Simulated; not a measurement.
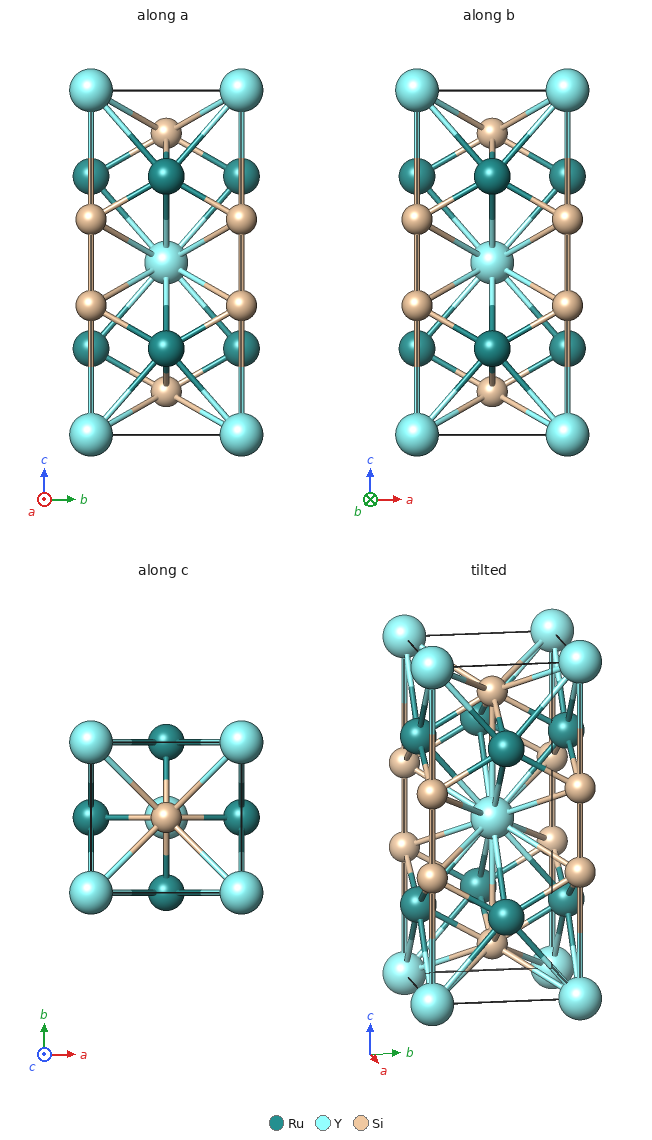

The crystal in a ball-and-stick representation, seen along the a axis, along the b axis, along the c axis and slightly off an axis. The wireframe shows the conventional unit cell.

Lattice parameters: a = 4.1765 Å, b = 4.1765 Å, c = 9.5620 Å, α = 90.000°, β = 90.000°, γ = 90.000°.

Q: Reconstruct the structure as a CIF with its space group and independent sites.

A:
```cif
data_structure
_symmetry_space_group_name_H-M 'I 4/m m m'
_symmetry_Int_Tables_number 139
_cell_length_a 4.1765
_cell_length_b 4.1765
_cell_length_c 9.5620
_cell_angle_alpha 90.000
_cell_angle_beta 90.000
_cell_angle_gamma 90.000
_cell_volume 166.79
loop_
_atom_site_label
_atom_site_type_symbol
_atom_site_symmetry_multiplicity
_atom_site_Wyckoff_symbol
_atom_site_fract_x
_atom_site_fract_y
_atom_site_fract_z
_atom_site_occupancy
Ru1 Ru 4 d 0.0000 0.5000 0.2500 1
Y1 Y 2 a 0.0000 0.0000 0.0000 1
Si1 Si 4 e 0.0000 0.0000 0.3750 1
```

About the cell: it is a generated cell, made by putting these elements into a known structure type (the compound may or may not exist in this form), and it is unrelaxed. A calculation with the program used it as input.

At this level of theory the cell isn't at rest (force components up to 1.0 eV/Å), so its distances can differ from those at equilibrium, the more so the softer the solid.

The run behind this (5 atoms in its input) took 44 s (wall time) on one thread (processor not recorded). The program was a development build.
